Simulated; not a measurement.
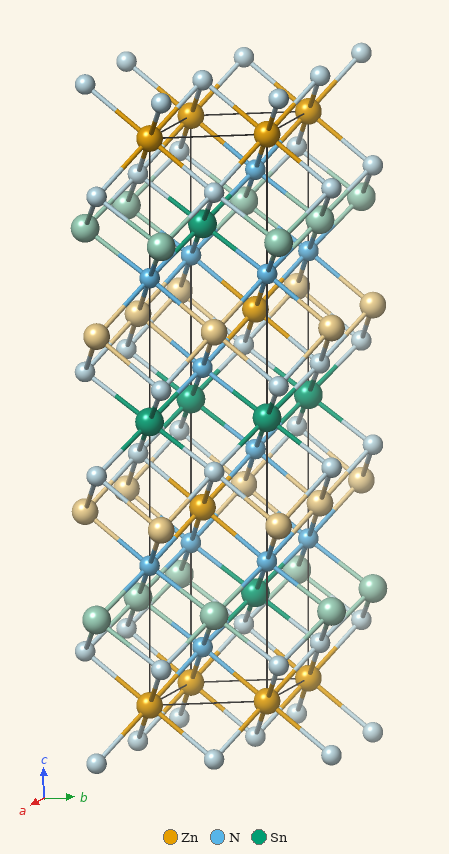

Drawn in the ball-and-stick manner and seen slightly off an axis. The drawn cell (a repeat of the simulation cell) is drawn as a box. Periodic images bonded to atoms of the box are shown as well, in fainter colours.

ZnSnN$_{2}$, a = 3.167 Å, b = 3.181 Å, c = 15.449 Å, α = 90.00°, β = 90.00°, γ = 120.43°. Strictly the space group is P-1 (No. 2, within 0.01 Å). It is a distorted form of a rhombohedral (trigonal R) structure, space group R-3m (No. 166) within 0.25 Å: α-NaFeO₂ type. Origin of the cell: a structure type filled with these elements by a generator (whether the compound takes this form wasn't checked). The cell was then strained or its atoms displaced on purpose. A calculation with the program used it as input.

This one geometry was computed with an electronic-structure code (DFT, plane waves, PAW) at three levels of theory: r2SCAN, PBE and HSE06. It was relaxed with r2SCAN and then strained.

> Which level gives the highest pressure at this volume, and what does that say about its equilibrium volume?

Highest: PBE (6.5 GPa), which points to the largest equilibrium volume. Lowest, with the smallest volume: HSE06 (-1.6 GPa). Levels within 0.5 GPa of each other can't be told apart.

> How does the band gap change with the level of theory?

PBE: a gap of 0.73 eV, indirect; r2SCAN: a gap of 1.18 eV, indirect; HSE06: a gap of 1.89 eV, indirect.

> Collect the results in a table.

| level | cutoff (eV) | k-mesh of the run's cell | gap (eV) | pressure (GPa) |
| --- | --- | --- | --- | --- |
| r2SCAN | 500 | 10×10×10 | 1.18 | 0.0 |
| PBE | 420 | 10×10×10 | 0.73 | 6.5 |
| HSE06 | 420 | 6×6×6 | 1.89 | -1.6 |

Gaps are taken on the k-mesh, the band path or extra points of each run.

Wall times with 4 atoms in the input: PBE single point, 4.4 s; r2SCAN single point, 8.7 s; HSE06 single point, 66 s. They ran on 4 threads of Intel Xeon 6975P-C (Granite Rapids). Launch command: `dft run input.yaml --threads 4 --pin off --max-ram 4608MiB --backend cpu --events-out ev --progress --plain --runs-dir out`. Each time covers all that its run computed. The hosts were shared with other jobs. The program was a development build.
